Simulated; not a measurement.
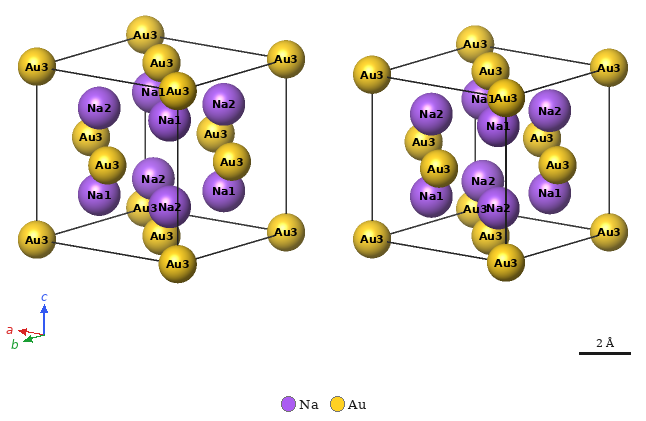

Two geometries of solid Na₂Au (built on the fluorite_225 type), drawn at one scale. One is the start of a relaxation, the other its converged end. The picture is a spheres-only view of the conventional cell (4 times the calculation's cell), seen from a free direction. Lengths and directions refer to the drawn axes.

Theory: DFT PBE, scalar-relativistic, plane waves, PAW. Settings: plane-wave cutoff 420 eV; k-point mesh 12 × 12 × 12; occupations gaussian; smearing width 0.1 eV; no spin polarisation; cell and atoms relaxed; force threshold 0.01 eV/Å; at most 80 steps.

> Which geometry has the lower energy?

The left one is the relaxed one. Case: anti-fluorite type (Fm-3m, No. 225). The energy falls by 42.2 meV per atom in 3 accepted moves (4 points after the start). All forces vanish by symmetry, so only the cell relaxes. The pressure goes from 3.77 to 0.03 GPa. The SCF was repeated once at an unchanged geometry on a basis and grid sized afresh for the cell, which shifted the energy by 0.3 meV per atom at most. The atoms keep their places relative to the cell (all moves are under 0.005 Å). The drawn cell changes as follows: a = b = c 6.701 → 7.045 Å (+5.1 %); the volume changes by +16.2 %. Among the contacts that change: Na1–Au3 2.902 → 3.051 Å. The space group stays Fm-3m (No. 225). The run took 32 s on 1 thread of Intel(R) Xeon(R) Platinum 8375C CPU @ 2.90GHz (Ice Lake), with other jobs on the host, peak memory 0.48 GiB.
